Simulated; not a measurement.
```cif
data_structure
_symmetry_space_group_name_H-M 'P 1'
_symmetry_Int_Tables_number 1
_cell_length_a 5.9138
_cell_length_b 5.9138
_cell_length_c 5.9138
_cell_angle_alpha 90.000
_cell_angle_beta 90.000
_cell_angle_gamma 90.000
_cell_volume 206.82
loop_
_atom_site_label
_atom_site_type_symbol
_atom_site_fract_x
_atom_site_fract_y
_atom_site_fract_z
_atom_site_occupancy
Al1 Al 0.75000 0.25000 0.25000 1
Al2 Al 0.25000 0.75000 0.25000 1
Al3 Al 0.25000 0.25000 0.75000 1
Al4 Al 0.75000 0.75000 0.75000 1
Al5 Al 0.50000 0.00000 0.00000 1
Al6 Al 0.00000 0.50000 0.00000 1
Al7 Al 0.00000 0.00000 0.50000 1
Al8 Al 0.50000 0.50000 0.50000 1
```

Space group Fd-3m; set up as Al, diamond; a generated structure, not necessarily the stable one; changed on purpose from its base cell (volume × 0.96).

The calculation used DFT, PBEsol, plane waves (420 eV) with PAW, scalar-relativistic.

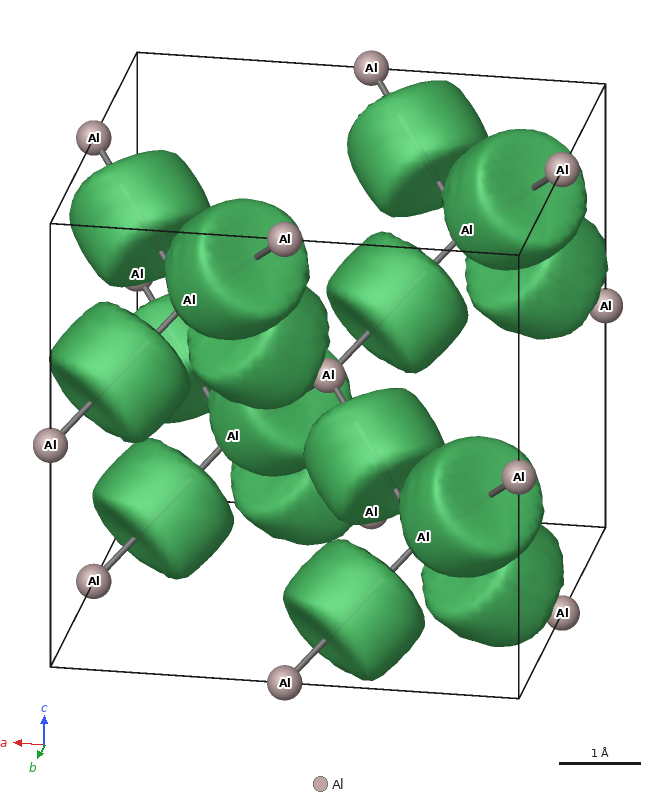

Al. Isosurface of the electron localisation function at 0.7 (green), seen at an oblique angle. Only the valence region is drawn (cores and ρ < 0.01 e/Å³ removed). Sticks mark near contacts.

In a PAW calculation such maps are meaningful between the atoms, not at the nuclei.

> Describe the localisation domains.

The surface consists of 16 regions between bonded Al–Al atoms, counted in one cell of 8 atoms. Regions shared between cells count once.

Values along some short contacts:
Al–Al (2.56 Å): the ELF peaks at about 0.90 between the atoms.

> Metal or insulator at this level of theory?

It is gapless in this calculation (a metal or semimetal).

Timing: the PBEsol equation of state behind this (2 atoms in its input) took 1.4 s of wall time on 2 threads of Arm Neoverse V1. The host was shared, so the time is rough. The program was a development build.
